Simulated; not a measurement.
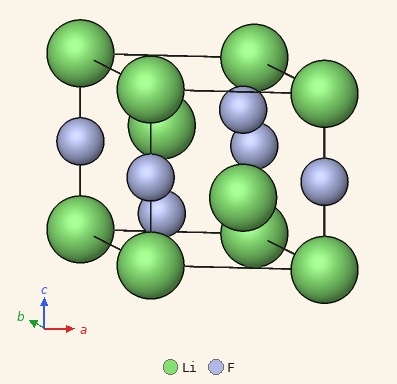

Spheres-only drawing of the structure, looking slightly off an axis. The wireframe shows the conventional unit cell.

LiF, space group R-3m (No. 166), a = 3.759 Å, b = 3.759 Å, c = 3.882 Å, α = 90.00°, β = 90.00°, γ = 120.00°. The structure was taken from a structure type filled with these elements by a generator (whether the compound takes this form wasn't checked). The cell was then strained or its atoms displaced on purpose. An electronic-structure calculation with the program was run on it.

This one geometry was computed with an electronic-structure code (DFT, plane waves, PAW) at three levels of theory: PBE, r2SCAN and HSE06. It was relaxed with r2SCAN and then strained.

Question: Which level gives the highest pressure at this volume, and what does that say about its equilibrium volume?

Answer: Highest: PBE (6.0 GPa), which points to the largest equilibrium volume. Lowest, with the smallest volume: r2SCAN (2.1 GPa). Levels within 0.5 GPa of each other can't be told apart.

Question: How does the band gap change with the level of theory?

Answer: PBE: a gap of 8.14 eV, indirect; r2SCAN: a gap of 9.10 eV, indirect; HSE06: a gap of 10.39 eV, indirect.

Question: Collect the results in a table.

Answer:
| level | cutoff (eV) | k-mesh of the run's cell | gap (eV) | pressure (GPa) |
| --- | --- | --- | --- | --- |
| PBE | 420 | 10×10×10 | 8.14 | 6.0 |
| r2SCAN | 500 | 10×10×10 | 9.10 | 2.1 |
| HSE06 | 420 | 8×8×8 | 10.39 | 2.9 |

Gaps are taken on the k-mesh, the band path or extra points of each run.

Wall times with 2 atoms in the input: PBE single point, 0.59 s; r2SCAN single point, 1.1 s; HSE06 single point, 11 s. They ran on 4 threads (processor not recorded). The times give a sense of scale, and aren't a controlled comparison. The program was a development build.
